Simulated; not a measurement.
## A series of single points on Au

System: Au (3 atoms in the cell).
Method: DFT, RPBE, plane waves (420 eV) with PAW, scalar-relativistic, no spin polarisation.

The 5 runs differ only in the geometry, by an even scaling of the cell at fixed fractional positions.

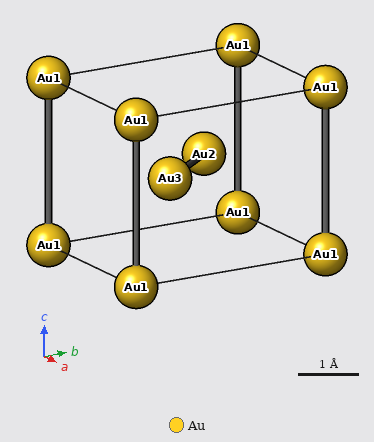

Figure 1. The structure of run 3 (ball-and-stick view of the cell of the calculation, seen slightly off an axis; atoms are numbered from 1 in the order of the input).

**Input of run 3**
```yaml
crystal:
  lattice:
    - [4.7867986398, 0.0, 0.0]
    - [-2.3933993199, 4.1454892248, 0.0]
    - [0.0, 0.0, 2.8608264844]
  atoms:
    - { symbol: Au, position: [1.0, 1.0, 0.0] }
    - { symbol: Au, position: [0.3333333333, 0.6666666667, 0.5] }
    - { symbol: Au, position: [0.6666666667, 0.3333333333, 0.5] }
hamiltonian:
  xc: rpbe
  pseudopotentials:
    kind: paw
    paw:
      Au: "pseudopotentials/Au.paw"
basis:
  ecutwfc: 420
  fft_grid_basis: typed
kpoints:
  mp_grid: { grid: [9, 9, 12], shift: [0, 0, 0] }
magnetization:
  spin_polarized: false
scf:
  occupations: { method: fermi_dirac, width: 0.1 }
  lower_state_search: "off"
output:
  stress: true
```

Lattice vectors (Å) and fractional positions of run 3:
```
   4.786799    0.000000    0.000000
  -2.393399    4.145489    0.000000
   0.000000    0.000000    2.860826
Au  1.000000  1.000000  0.000000
Au  0.333333  0.666667  0.500000
Au  0.666667  0.333333  0.500000
```

Run 4 differs from it as follows:
```diff
-    - [4.7867986398, 0.0, 0.0]
-    - [-2.3933993199, 4.1454892248, 0.0]
-    - [0.0, 0.0, 2.8608264844]
+    - [4.8497900561, 0.0, 0.0]
+    - [-2.4248950281, 4.2000413916, 0.0]
+    - [0.0, 0.0, 2.8984732553]
```

**Results, with one run withheld**

```tsv
run	volume per atom (Å³)	free energy per atom, from the lowest run given (meV)	pressure (GPa)
1	16.652	128.48	21.21
2	18.166	11.13	5.10
3	18.923	0.00	−0.14
4	19.680	?	?
5	21.194	75.48	−9.20
```

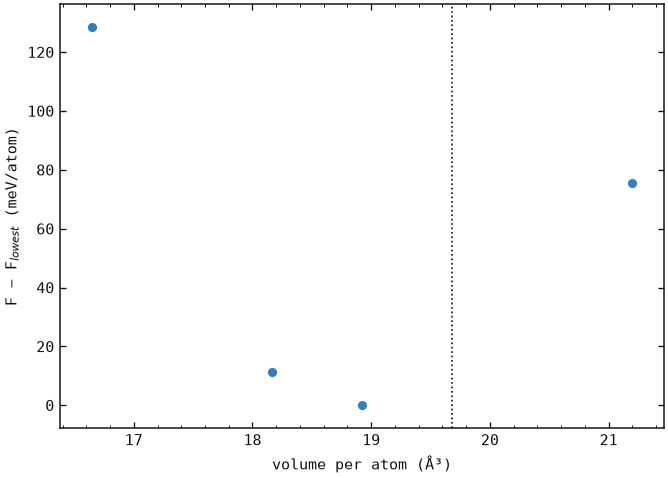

Figure 2. Free energy per atom of the runs given; the dotted line marks run 4.

Estimate the energy of run 4 from the others.

A quadratic polynomial in V^(−2/3) (the Birch–Murnaghan form), fitted to the 4 runs given, misses them by at most 1.39 meV per atom. With x = V^(−2/3) − 0.14236 Å⁻², it reads F = 1.3236 + 2928.4 x + 7.838e+05 x² (meV per atom). At run 4 it gives 7.14 meV per atom, and the run itself gives 10.39. The slope of the fit gives a pressure −dF/dV of −3.86 GPa there, and the run prints −4.07 GPa. The two needn't agree exactly: the fit is approximate, and the printed stress carries an error of its own. The fit has its minimum at 18.990 Å³ per atom, where V d²F/dV² gives 116 GPa. Cell shape and fractional positions are held, so this is the stiffness under even scaling; the relaxed bulk modulus wasn't computed.

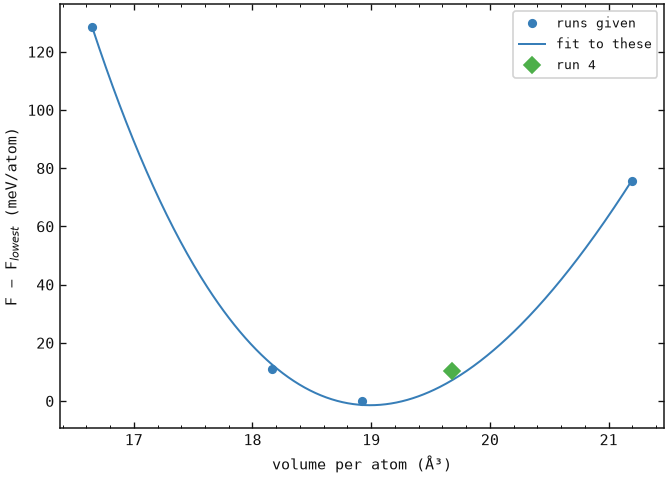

Figure 3. The fit and the withheld run.

**Output, shortened to warnings, some set-up lines, iterations and results (run 4)**
```
Basis set: ecut = 420 eV, 1143 PW (Γ)
Symmetry: 24 space group operations
k-points: 84 of 972
Initial density: superposition of atomic densities (neutral atoms: chi_scale 0, normalization atom), corrected by the library's trained network
[...]
SCF iter   1: F=—  HF=-39490.256266 eV  |F-HF|=—  |Δ(HF+E_count)|=         —  Δρ=4.23e-3  dr2=1.02e-2  ethr=1.77e-3  ⟨swp⟩=5.4  Hψ=9136  notcnv=0
SCF iter   2: F=—  HF=-39490.256383 eV  |F-HF|=—  |Δ(HF+E_count)|=   1.18e-4  Δρ=1.86e-3  dr2=1.74e-3  ethr=1.79e-5  ⟨swp⟩=2.4  Hψ=4627  notcnv=0
SCF iter   3: F=—  HF=-39490.256323 eV  |F-HF|=—  |Δ(HF+E_count)|=   5.98e-5  Δρ=4.92e-4  dr2=7.60e-5  ethr=3.05e-6  ⟨swp⟩=2.0  Hψ=3995  notcnv=0
SCF iter   4: F=—  HF=-39490.256377 eV  |F-HF|=—  |Δ(HF+E_count)|=   5.34e-5  Δρ=7.62e-5  dr2=2.85e-6  ethr=1.33e-7  ⟨swp⟩=2.0  Hψ=5013  notcnv=0
SCF iter   5: F=—  HF=-39490.256377 eV  |F-HF|=—  |Δ(HF+E_count)|=   6.43e-7  Δρ=1.91e-5  dr2=1.94e-7  ethr=5.00e-9  ⟨swp⟩=2.1  Hψ=4086  notcnv=0
SCF iter   6: F=-39490.256377 eV  HF=-39490.256377 eV  |F-HF|=9.63e-9  |Δ(HF+E_count)|=   7.93e-8  Δρ=6.86e-6  dr2=3.25e-8  ethr=1.75e-10  ⟨swp⟩=4.1  Hψ=9291  notcnv=0
SCF 1 converged in 6 iterations: F = -39490.256377 eV  dr2 = 3.25e-8
SCF converged after 6 iterations
Free energy (F): -39490.256377 eV
Harris-Foulkes:  -39490.256377 eV  (|F-HF|=9.63e-9)
Internal energy: -39490.225768 eV  (E = F + TS)
E sigma→0 (E₀):  -39490.241073 eV
Entropy (-TS):   -0.030610 eV (-10.203 meV/atom)
Fermi energy:    17.074605 eV
--- Per-component energies (eV) ---
  E_band       = -793.248259
  E_kinetic    = 1810.118974
  E_local      = -5776.738607  (includes V_loc(G=0)·N_el)
  E_nonlocal   = 221.903685
  E_hartree    = 2428.342046
  E_xc         = -681.879760
  E_vxc        = -821.252157  (∫ρ·V_xc dr)
  E_paw        = -29163.047585  (= ΣΔE_a)
  E_vpaw       = -1083.967823  (= ΣTr[D̂ρ^β])
  E_aug_tail   = 0.004464  (compensation charges beyond the density's cutoff)
  E_ewald      = -8328.787371
  E_core_change = -0.141613  (= ΣΔE_core)
  E_smearing   = -0.030610  (= −TS)
  E_closure    = 0.000000  (closes the sum)
  Σ components = -39490.256377   (vs F -39490.256377, Δ=0.00e0)
--- Stress (GPa, compression-positive) ---
       -3.532147       0.000000       0.000000
        0.000000      -3.532147       0.000000
        0.000000       0.000000      -5.152534
  P = ⅓ Tr σ = -4.0723 GPa (-40.723 kbar)
```

Notes: Spin–orbit coupling is left out, which matters for Au.

Timing: 5 timed runs behind this (RPBE equation of state; inputs of 3 atoms) needed 4.8 to 5.6 s of wall time each (median 5.2 s), on 2 threads of Arm Neoverse N1. The hosts were shared, and the program was a development build.
